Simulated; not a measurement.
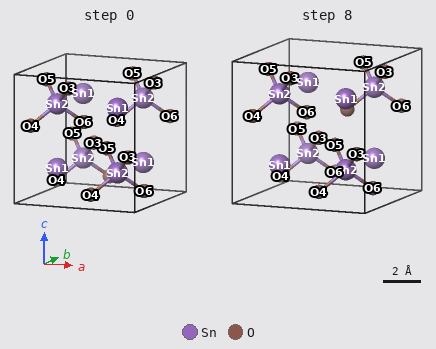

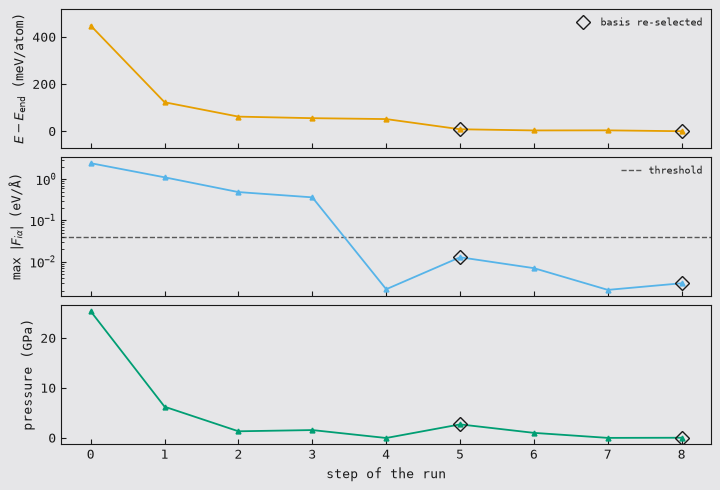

First and last geometry of a relaxation of a crystal of SnO2 (a generated structure, set up in F-43m) (coarse preliminary run), with the history of the run. A ball-and-stick model of the conventional cell (4 times the calculation's cell), seen slightly off an axis. Lengths and directions refer to the drawn axes.

Computed with DFT PBE, scalar-relativistic, plane waves, PAW. (plane-wave cutoff 420 eV; k-point mesh 4 × 4 × 4; occupations gaussian; smearing width 0.1 eV; no spin polarisation; cell and atoms relaxed; force threshold 0.04 eV/Å; at most 70 steps)

Question: Did the run converge, and what did it change?

Answer: It converged. Over 6 accepted moves (8 points after the start) the energy falls by 448 meV per atom. The largest force component goes from 2.4 to 0.003 eV/Å. The pressure goes from 25.36 to 0.02 GPa. The SCF was repeated twice at an unchanged geometry on a basis and grid sized afresh for the cell, which shifted the energy by 43.2 meV per atom at most. The largest moves relative to the cell, 0.17 Å, are those of O3, O4, O5 and O6. O3 goes along [−1 1 −1]. Sn stays in place. The volume changes by +33.3 %, with a = b = c 7.149 → 7.868 Å (+10.1 %). Among the contacts that change: Sn2–O3 1.917 → 1.944 Å. The space group stays F-43m (No. 216). Cost: 27 s on 1 thread of Arm Neoverse V1 (shared host), peak memory 0.34 GiB.

Limits of the set-up: without a dispersion correction the spacing of layers or molecules that only dispersion holds together is unreliable.
